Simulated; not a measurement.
**Single-point calculation, with input and output: CuO (part 2 of 2)**

Continued. System: CuO (F-43m, 2 atoms in the cell). Method: DFT PBE, scalar-relativistic, plane waves, PAW, spin-polarised; cutoff 420 eV, 7×7×7 k-mesh, Gaussian smearing of 0.05 eV, collinear spins. The structure was built on a prototype by a generator; it need not be a known phase. It belongs to a series of runs on one base structure; here: natural orbitals of the symmetric run, filled by rank.

Geometry of the input (Å; fractional positions):
```
0.0000  2.3273  2.3273
2.3273  0.0000  2.3273
2.3273  2.3273  0.0000
Cu 0.0000  0.0000  0.0000
O  0.2500  0.2500  0.2500
```

### Output, continued
```
SCF iter   1: F=—  HF=-7188.641554 eV  |F-HF|=—  |Δ(HF+E_count)|=         —  Δρ=8.21e-2 (↑3.95e-2 ↓8.21e-2)  dr2=1.73e0  dr2_m=2.70e-1  M=1.000 μB ∫|m|=1.033 μB  β_m=1.00  ethr=3.10e-3  ⟨swp⟩=5.9  Hψ=6073  notcnv=0
preconditioner: auto → none  [insulator: Δε(μ)=1.588 eV  Ē_g=17.956 eV  σ=0.050 eV  W_gap=1.00  n_scr=14 (ndim 8)  ℏωp=30.5 eV  f_vac=0.045  D(μ)=0.00/eV (n_scr^D=0)  ε∞_Penn≈3.9]
SCF iter   2: F=—  HF=-7188.413872 eV  |F-HF|=—  |Δ(HF+E_count)|=   2.28e-1  Δρ=3.12e-2 (↑3.03e-2 ↓3.12e-2)  dr2=2.93e-1  dr2_m=1.32e-4  M=1.000 μB ∫|m|=1.039 μB  β_m=1.00  ethr=3.10e-3  ⟨swp⟩=2.2  Hψ=2945  notcnv=0  defer=40
SCF iter   3: F=—  HF=-7188.500519 eV  |F-HF|=—  |Δ(HF+E_count)|=   8.66e-2  Δρ=1.80e-2 (↑1.80e-2 ↓1.78e-2)  dr2=1.01e-1  dr2_m=1.44e-5  M=1.000 μB ∫|m|=1.037 μB  β_m=1.00  ethr=1.17e-3  ⟨swp⟩=2.0  Hψ=2147  notcnv=0  defer=40
SCF iter   4: F=—  HF=-7188.564259 eV  |F-HF|=—  |Δ(HF+E_count)|=   6.37e-2  Δρ=2.18e-3 (↑2.18e-3 ↓1.97e-3)  dr2=1.11e-3  dr2_m=1.17e-5  M=1.000 μB ∫|m|=1.035 μB  β_m=1.00  ethr=4.06e-4  ⟨swp⟩=2.5  Hψ=2396  notcnv=0  defer=40
SCF iter   5: F=—  HF=-7188.599744 eV  |F-HF|=—  |Δ(HF+E_count)|=   3.55e-2  Δρ=1.14e-3 (↑1.14e-3 ↓1.11e-3)  dr2=3.75e-4  dr2_m=1.87e-6  M=1.000 μB ∫|m|=1.034 μB  β_m=0.30  ethr=4.44e-6  ⟨swp⟩=2.0  Hψ=2326  notcnv=0  defer=40
Mixer restart at iter 5: flushing history
spin-set hold released at iteration 5 (site moments contracting): the magnetisation degrees of freedom join the quasi-Newton model from the next iteration; the mixer history was flushed
SCF iter   6: F=—  HF=-7188.616460 eV  |F-HF|=—  |Δ(HF+E_count)|=   1.67e-2  Δρ=8.86e-4 (↑8.86e-4 ↓8.22e-4)  dr2=2.22e-4  dr2_m=3.52e-6  M=1.000 μB ∫|m|=1.033 μB  β_m=0.65  ethr=1.50e-6  ⟨swp⟩=2.0  Hψ=2254  notcnv=0  defer=40
SCF iter   7: F=—  HF=-7188.633198 eV  |F-HF|=—  |Δ(HF+E_count)|=   1.67e-2  Δρ=1.97e-4 (↑1.74e-4 ↓1.97e-4)  dr2=1.55e-5  dr2_m=1.88e-6  M=1.000 μB ∫|m|=1.031 μB  β_m=0.57  ethr=8.87e-7  ⟨swp⟩=2.0  Hψ=2457  notcnv=0  defer=40
SCF iter   8: F=—  HF=-7188.633193 eV  |F-HF|=—  |Δ(HF+E_count)|=   4.42e-6  Δρ=1.23e-4 (↑1.23e-4 ↓8.02e-5)  dr2=4.27e-6  dr2_m=5.67e-7  M=1.000 μB ∫|m|=1.031 μB  β_m=0.51  ethr=6.22e-8  ⟨swp⟩=2.0  Hψ=2340  notcnv=0  defer=40
SCF iter   9: F=—  HF=-7188.633192 eV  |F-HF|=—  |Δ(HF+E_count)|=   1.14e-6  Δρ=4.18e-5 (↑4.18e-5 ↓2.49e-5)  dr2=1.04e-7  dr2_m=2.18e-7  M=1.000 μB ∫|m|=1.031 μB  β_m=0.76  ethr=1.71e-8  ⟨swp⟩=2.4  Hψ=2230  notcnv=0  defer=40
SCF iter  10: F=—  HF=-7188.633192 eV  |F-HF|=—  |Δ(HF+E_count)|=   3.95e-7  Δρ=1.10e-5 (↑1.10e-5 ↓5.80e-6)  dr2=3.60e-8  dr2_m=7.04e-9  M=1.000 μB ∫|m|=1.031 μB  β_m=0.68  ethr=4.18e-10  ⟨swp⟩=2.0  Hψ=2320  notcnv=0  defer=40
SCF iter  11: F=—  HF=-7188.633192 eV  |F-HF|=—  |Δ(HF+E_count)|=   3.88e-9  Δρ=4.97e-6 (↑2.97e-6 ↓4.97e-6)  dr2=1.01e-8  dr2_m=9.07e-10  M=1.000 μB ∫|m|=1.031 μB  β_m=0.68  ethr=1.44e-10  ⟨swp⟩=2.0  Hψ=2001  notcnv=0  defer=40
Mixer restart at iter 11: flushing history
SCF iter  12: F=—  HF=-7191.556851 eV  |F-HF|=—  |Δ(HF+E_count)|=         —  Δρ=1.64e-1 (↑3.02e-2 ↓1.64e-1)  dr2=5.08e0  dr2_m=1.65e0  M=0.420 μB ∫|m|=0.422 μB  β_m=0.68  ethr=4.04e-11  ⟨swp⟩=6.9  Hψ=5706  notcnv=0  defer=40
SCF iter  13: F=—  HF=-7197.388506 eV  |F-HF|=—  |Δ(HF+E_count)|=    5.83e0  Δρ=2.88e-1 (↑1.68e-1 ↓2.88e-1)  dr2=3.65e1  dr2_m=1.14e0  M=1.248 μB ∫|m|=1.262 μB  β_m=0.01  ethr=4.04e-11  ⟨swp⟩=8.2  Hψ=9085  notcnv=0  defer=29  recentre
SCF iter  14: F=—  HF=-7191.544221 eV  |F-HF|=—  |Δ(HF+E_count)|=    5.84e0  Δρ=1.63e-1 (↑2.95e-2 ↓1.63e-1)  dr2=4.98e0  dr2_m=1.61e0  M=0.425 μB ∫|m|=0.427 μB  β_m=0.01  ethr=4.04e-11  ⟨swp⟩=8.0  Hψ=9124  notcnv=0  defer=9
SCF iter  15: F=—  HF=-7191.417986 eV  |F-HF|=—  |Δ(HF+E_count)|=   1.26e-1  Δρ=1.54e-1 (↑2.73e-2 ↓1.54e-1)  dr2=4.20e0  dr2_m=1.50e0  M=0.465 μB ∫|m|=0.467 μB  β_m=0.00  ethr=4.04e-11  ⟨swp⟩=5.8  Hψ=6313  notcnv=0  defer=29
SCF iter  16: F=—  HF=-7191.334293 eV  |F-HF|=—  |Δ(HF+E_count)|=   8.37e-2  Δρ=1.47e-1 (↑2.73e-2 ↓1.47e-1)  dr2=3.66e0  dr2_m=1.42e0  M=0.495 μB ∫|m|=0.496 μB  β_m=0.01  ethr=4.04e-11  ⟨swp⟩=5.5  Hψ=5618  notcnv=0  defer=29
SCF iter  17: F=—  HF=-7191.088421 eV  |F-HF|=—  |Δ(HF+E_count)|=   2.46e-1  Δρ=1.26e-1 (↑2.76e-2 ↓1.26e-1)  dr2=2.10e0  dr2_m=1.20e0  M=0.548 μB ∫|m|=0.550 μB  β_m=0.02  ethr=4.04e-11  ⟨swp⟩=6.0  Hψ=5988  notcnv=0  defer=29
SCF iter  18: F=—  HF=-7190.857927 eV  |F-HF|=—  |Δ(HF+E_count)|=   2.30e-1  Δρ=7.48e-2 (↑4.39e-2 ↓7.48e-2)  dr2=4.36e-1  dr2_m=5.70e-1  M=0.706 μB ∫|m|=0.708 μB  β_m=0.04  ethr=4.04e-11  ⟨swp⟩=6.1  Hψ=7282  notcnv=0  defer=29
SCF iter  19: F=—  HF=-7191.062151 eV  |F-HF|=—  |Δ(HF+E_count)|=   2.04e-1  Δρ=4.56e-2 (↑4.21e-2 ↓4.56e-2)  dr2=9.02e-1  dr2_m=1.33e-1  M=0.770 μB ∫|m|=0.775 μB  β_m=0.06  ethr=4.04e-11  ⟨swp⟩=6.1  Hψ=7027  notcnv=0  defer=26
SCF iter  20: F=—  HF=-7190.938005 eV  |F-HF|=—  |Δ(HF+E_count)|=   1.24e-1  Δρ=1.49e-2 (↑1.49e-2 ↓1.41e-2)  dr2=1.66e-1  dr2_m=3.26e-3  M=0.765 μB ∫|m|=0.777 μB  β_m=0.07  ethr=4.04e-11  ⟨swp⟩=6.2  Hψ=6855  notcnv=0  defer=27
SCF iter  21: F=—  HF=-7190.900001 eV  |F-HF|=—  |Δ(HF+E_count)|=   3.80e-2  Δρ=5.77e-3 (↑5.77e-3 ↓4.24e-3)  dr2=1.52e-3  dr2_m=4.75e-3  M=0.732 μB ∫|m|=0.747 μB  β_m=0.54  ethr=4.04e-11  ⟨swp⟩=6.3  Hψ=6683  notcnv=0  defer=26
SCF iter  22: F=—  HF=-7190.902078 eV  |F-HF|=—  |Δ(HF+E_count)|=   2.08e-3  Δρ=5.06e-3 (↑3.39e-3 ↓5.06e-3)  dr2=1.50e-3  dr2_m=3.72e-3  M=0.706 μB ∫|m|=0.724 μB  β_m=0.77  ethr=4.04e-11  ⟨swp⟩=5.4  Hψ=4957  notcnv=0  defer=26
SCF iter  23: F=—  HF=-7190.904256 eV  |F-HF|=—  |Δ(HF+E_count)|=   2.18e-3  Δρ=1.79e-3 (↑1.79e-3 ↓1.51e-3)  dr2=7.00e-5  dr2_m=5.84e-4  M=0.673 μB ∫|m|=0.693 μB  β_m=0.88  ethr=4.04e-11  ⟨swp⟩=5.5  Hψ=4929  notcnv=0  defer=26
SCF iter  24: F=—  HF=-7190.904592 eV  |F-HF|=—  |Δ(HF+E_count)|=   3.36e-4  Δρ=1.32e-3 (↑8.05e-4 ↓1.32e-3)  dr2=6.17e-4  dr2_m=9.12e-5  M=0.648 μB ∫|m|=0.665 μB  β_m=0.94  ethr=4.04e-11  ⟨swp⟩=4.6  Hψ=4458  notcnv=0  defer=26
SCF iter  25: F=—  HF=-7190.904539 eV  |F-HF|=—  |Δ(HF+E_count)|=   5.29e-5  Δρ=2.99e-4 (↑2.40e-4 ↓2.99e-4)  dr2=6.37e-6  dr2_m=1.47e-5  M=0.648 μB ∫|m|=0.664 μB  β_m=0.97  ethr=4.04e-11  ⟨swp⟩=4.0  Hψ=4052  notcnv=0  defer=26
SCF iter  26: F=—  HF=-7190.904542 eV  |F-HF|=—  |Δ(HF+E_count)|=   3.67e-6  Δρ=4.99e-5 (↑2.28e-5 ↓4.99e-5)  dr2=6.43e-7  dr2_m=8.51e-8  M=0.645 μB ∫|m|=0.660 μB  β_m=0.94  ethr=4.04e-11  ⟨swp⟩=3.2  Hψ=3199  notcnv=0  defer=26
iter 27 did not close the SCF: its close was put off for a magnetic moment that had not settled (scf_convergence_deferred on its scf_iter line)
SCF iter  27: F=-7190.904542 eV  HF=-7190.904542 eV  |F-HF|=1.75e-8  |Δ(HF+E_count)|=   6.91e-8  Δρ=8.39e-6 (↑7.12e-6 ↓8.39e-6)  dr2=1.65e-8  dr2_m=5.81e-9  M=0.645 μB ∫|m|=0.660 μB  β_m=0.97  ethr=4.04e-11  ⟨swp⟩=5.8  Hψ=7888  notcnv=0
SCF iter  28: F=-7190.904542 eV  HF=-7190.904542 eV  |F-HF|=2.14e-10  |Δ(HF+E_count)|=   1.35e-9  Δρ=1.03e-6 (↑5.32e-7 ↓1.03e-6)  dr2=1.88e-10  dr2_m=7.63e-11  M=0.645 μB ∫|m|=0.660 μB  ethr=4.04e-11  ⟨swp⟩=4.4  Hψ=6727  notcnv=0
WARN: hamiltonian.hubbard: on 1 of 2 specified blocks the occupation matrix of this SCF's result fails the test of the specified filling. At site 0 ↓ (sites count from 0 in the list of atoms of the cell that this SCF solves) the least filled combination of the orbitals specified full has occupation 0.858, and the fullest combination of the orbitals specified empty has occupation 0.858; the filling counts as kept where the first is at least 0.75 and exceeds the second by more than 0.25. The state of this SCF's result may not hold the specified filling, though these bounds can also misjudge a state that does. This warning does not say which state is lower in energy, or whether the specified filling is a self-consistent state at all; see hamiltonian.hubbard.sites[].starting_ns, Limitations, and scf.initial_density.shell_occupations in the input reference
SCF 1 converged in 28 iterations: F = -7190.904542 eV  dr2 = 1.88e-10
  greatest PAW one-centre occupation: 1.000 electrons in one spin orbital (limit 2), on the Cu atom at site 0 (counted from 0), in its partial waves of l = 0
SCF converged after 28 iterations
Magnetization: 0.6453 μB (12.8226 up, 12.1774 down)
Absolute magnetization: 0.6601 μB (∫|ρ↑−ρ↓|, with the PAW one-centre terms)
Spin contamination: 0.0010 ħ² per cell (⟨S²⟩ above its minimum at these occupations)
Per-site moments (μB) at R_I (Å): [(0.3965808611100081, 0.8313772438977585), (0.2298149371678412, 0.8313772438977585)]
Free energy (F): -7190.904542 eV
Harris-Foulkes:  -7190.904542 eV  (|F-HF|=2.14e-10)
Internal energy: -7190.902809 eV  (E = F + TS)
E sigma→0 (E₀):  -7190.903676 eV
Entropy (-TS):   -0.001733 eV (-0.867 meV/atom)
Fermi energy:    8.351914 eV
--- Per-component energies (eV) ---
  E_band       = -505.338945
  E_kinetic    = 467.380123
  E_local      = -5318.085064  (includes V_loc(G=0)·N_el)
  E_nonlocal   = 440.346395
  E_hartree    = 2298.489025
  E_xc         = -160.216241
  E_vxc        = -205.500011  (∫ρ·V_xc dr)
  E_paw        = -1820.429931  (= ΣΔE_a)
  E_vpaw       = -486.460533  (= ΣTr[D̂ρ^β])
  E_aug_tail   = 0.002802  (compensation charges beyond the density's cutoff)
  E_ewald      = -3098.389916
  E_smearing   = -0.001733  (= −TS)
  E_closure    = -0.000000  (closes the sum)
  Σ components = -7190.904542   (vs F -7190.904542, Δ=0.00e0)
--- Specified on-site occupations, and those of the state reported ---
  electrons in the specified blocks: 8.7500 specified, 9.4059 found
  site 0 (l=d) ↓: largest change of an orbital's occupation 0.8378; electrons 3.9000 specified, 4.5189 found; spectral distance 0.8527
  site 0 (l=d) ↑: largest change of an orbital's occupation 0.0246; electrons 4.8500 specified, 4.8870 found; spectral distance 0.0355
--- Forces (eV/Å), atoms counted from 1 ---
  atom   1  Cu     0.00000000     0.00000000     0.00000000
  atom   2  O      0.00000000     0.00000000     0.00000000
  max |Σ_I F_I| component: 5.55e-17 eV/Å
--- Stress (GPa, compression-positive) ---
       -9.123018       0.000000       0.000000
        0.000000      -9.123027      -0.000000
        0.000000      -0.000000      -9.123018
  P = ⅓ Tr σ = -9.1230 GPa (-91.230 kbar)
--- Band table (eV; the first three rows and the last of 80) ---
  k-point 0 ↑: bands = ["-103.8589", "-61.2267", "-61.2267", "-61.2267", "-10.1421", "3.7505", "3.7505", "3.7505", "6.3376", "6.3376", "8.7871", "8.7871", "8.7871", "9.1110", "22.0723", "22.0723", "22.0723"]
  k-point 1 ↑: bands = ["-103.8588", "-61.2275", "-61.2268", "-61.2268", "-10.0457", "3.4927", "3.8052", "3.8052", "6.3216", "6.3216", "8.0736", "8.6746", "8.6746", "10.1956", "20.5019", "22.1910", "22.1910"]
  k-point 2 ↑: bands = ["-103.8586", "-61.2293", "-61.2271", "-61.2271", "-9.8226", "3.0703", "3.9200", "3.9200", "6.3286", "6.3286", "7.1921", "8.3950", "8.3950", "11.9139", "18.1024", "22.1129", "22.1129"]
  k-point 39 ↓: bands = ["-103.3541", "-60.7396", "-60.7376", "-60.7371", "-9.0544", "3.1294", "4.6302", "4.7324", "6.4969", "6.7986", "6.9989", "7.5870", "7.6925", "14.5993", "17.5353", "19.3143", "22.3851"]
Occupation matrices written to [file]
--- Löwdin populations: 2 sites ---
  site symbol       q [e]    m [muB]
     0     Cu     17.9182     0.3586
     1      O      6.9348     0.2860
  spilling = 0.005880 (of n_electrons = 25.000000)
--- Occupation matrices: 1 shell (run DFT+U table (all-electron-ortho-atomic); ε = 2.00e-2, provisional) ---
  Cu0 d_3D: site group Td (-43m)
  Cu0 d_3D up     Tr n = 4.8870  λ = 0.966 0.966 0.966 0.995 0.995  [3× xz 0.33 (T2 1.00) T2(1.00) | 2× z2 0.50 (E 1.00) E(1.00)]
  Cu0 d_3D dn     Tr n = 4.5189  λ = 0.858 0.858 0.858 0.973 0.973  [3× xz 0.33 (T2 1.00) T2(1.00) | 2× z2 0.50 (E 1.00) E(1.00)]
  specified occupation → Cu0 d_3D up: matrix, ‖Δ‖_F = 0.0355, Tr Δ = -0.0370, displaced = 0.0307, d_λ = 0.0355; orbital distance = 0.0000
  specified occupation → Cu0 d_3D dn: matrix, ‖Δ‖_F = 0.8527, Tr Δ = -0.6189, displaced = 0.5338, d_λ = 0.8527; orbital distance = 0.8165
  Tr n, λ and their labels are of the run-group-symmetrised matrices; stabiliser: 24 of 48 elements of G0×{1,Θ} (closed), max defect 1.2e-6 at τ = 4.2e-3
```

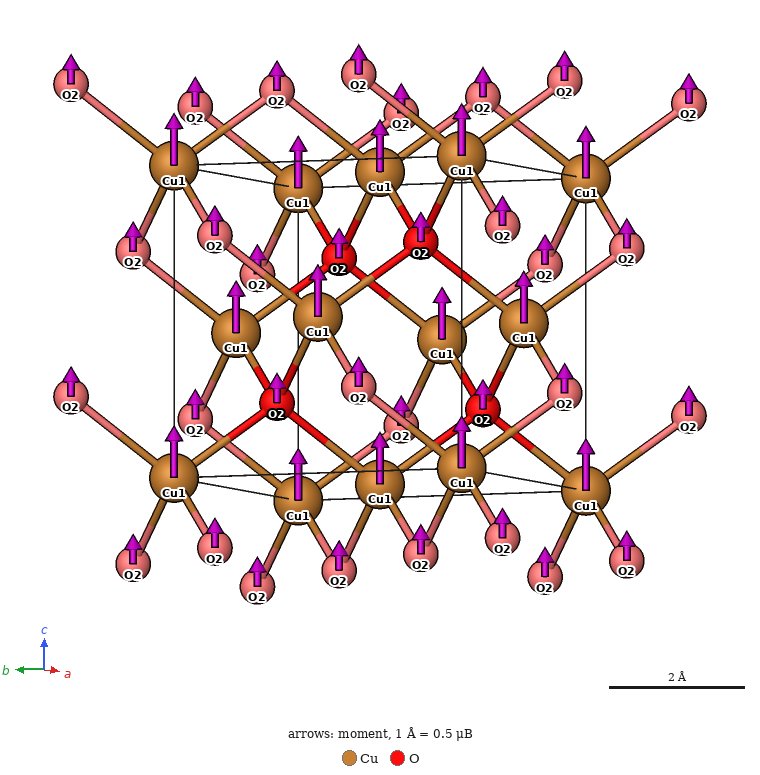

Figure 1. Magnetic moments of the sites as pink arrows (ball-and-stick view of the cell 4 times as large as that of the calculation, set on its symmetry axes, seen at an oblique angle; neighbours outside the cell are drawn fainter; atoms are numbered from 1 in the order of the input); small moments hardly show. The run is collinear, so the axis drawn is arbitrary. Site moments: Cu1 (0.40 μB); O2 (0.23 μB). They are counted near the atoms and needn't add up to the moment of the cell.

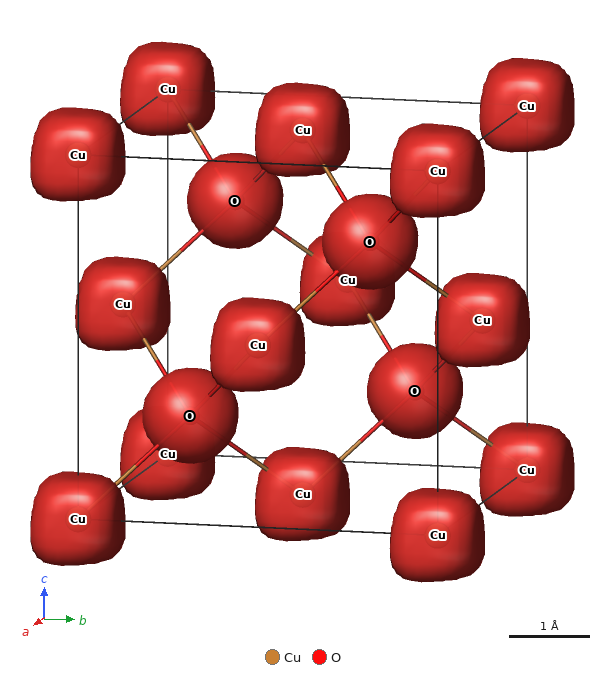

Figure 2. Isosurface of the magnetisation density (up minus down) at +0.08 e/Å³ (red), seen slightly off an axis. Sticks mark near contacts. The outline is the cell set on symmetry axes. The cell of the calculation (2 atoms) carries 0.6 μB net. The plotted fields are those of the smooth pseudo-waves, so they aren't physical inside the PAW spheres.

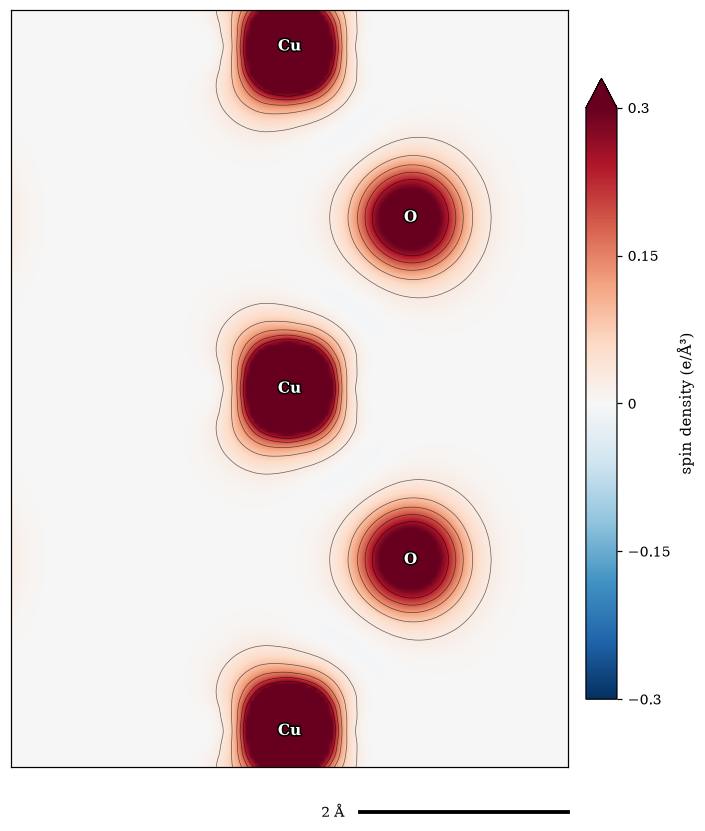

Figure 3. Spin density (up minus down) on the (101) plane of the conventional cell. Atoms in the plane: Cu and O. The cell of the calculation (2 atoms) carries 0.6 μB net.

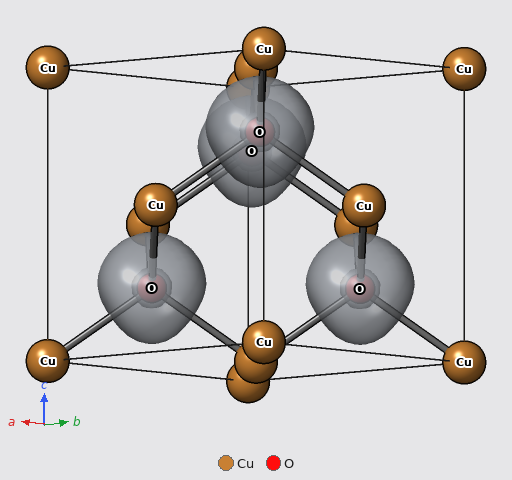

Figure 4. Isosurface of the electron localisation function at 0.65 (grey), seen at an oblique angle. Only the valence region is drawn (cores and ρ < 0.01 e/Å³ removed). Sticks mark near contacts. The outline is the cell set on symmetry axes. Profiles from the grid: Cu–O (2.02 Å): the ELF is about 0.20 at the midpoint (a polar contact without a shared pair, in a metal).

### Key numbers

```csv
quantity,value
outcome,converged
space group (tolerance 0.01 Å),F-43m (216)
electrons treated,25
free energy,−7190.9045 eV
Fermi energy,8.352 eV
gap on the k-point mesh,none (metallic)
net moment of the cell,0.65 μB
integrated absolute moment,0.66 μB
pressure,−9.12 GPa
largest force (length of the vector),under 0.001 eV/Å
wall time,16 s (CPU time 31 s)
peak memory,0.32 GiB
```

### Notes

Warnings of the run: the typed occupations were not kept; the occupation matrices lower the symmetry. The cell is under a tension of 9.1 GPa at this level, so it is not at its volume of zero pressure.

Hardware: 2 threads of Arm Neoverse N1. The host was shared with other jobs. The program was a development build.
